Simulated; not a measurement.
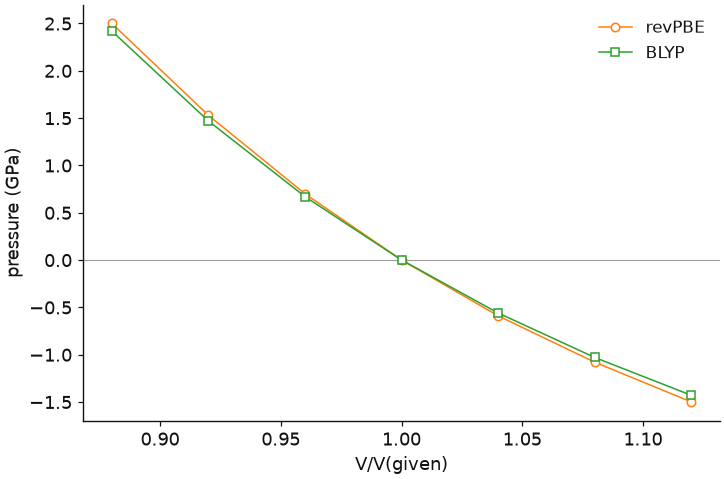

The picture above shows the pressure against V/V(given), with one curve for each functional, for Ca (space group P6/mmm).

How it was computed, with an electronic-structure code: plane-wave DFT, scalar-relativistic PAW made under PBE with cores redone for the functional, no dispersion; the given relaxed cell is scaled uniformly, energy at zero smearing counts from the unscaled cell, pressure at the given Fermi-Dirac smearing is positive in compression. All runs: no spin polarisation.

- wave cutoff: 420 eV
- smearing width: 0.1 eV

Settings that differ: revPBE: k mesh 7×7×9; BLYP: k mesh 7×7×10; V(given) differs: revPBE 44.49 Å³/atom, BLYP 43.13 Å³/atom.

Question: Order the curves by fitted bulk modulus, smallest first.

Answer: BLYP 15.1, revPBE 16.0 GPa.

Question: For revPBE: what does the pressure do across the range?

Answer: It falls from 2.50 GPa at V/V(given) 0.88 to −1.50 GPa at 1.12, and changes sign near 1.00.

Question: For BLYP: read off the course of the pressure.

Answer: It falls from 2.42 GPa at V/V(given) 0.88 to −1.43 GPa at 1.12, and changes sign near 1.00.

Wall time of the runs with 3 atoms in the input: revPBE equation of state (7 runs), 2.1 to 5.1 s each on 2 threads (processor not recorded); BLYP equation of state (7 runs), 3.1 to 5.9 s each on 2 threads of Arm Neoverse V1. The times give a sense of scale, and aren't a controlled comparison. Some hosts were shared, and the program was a development build.
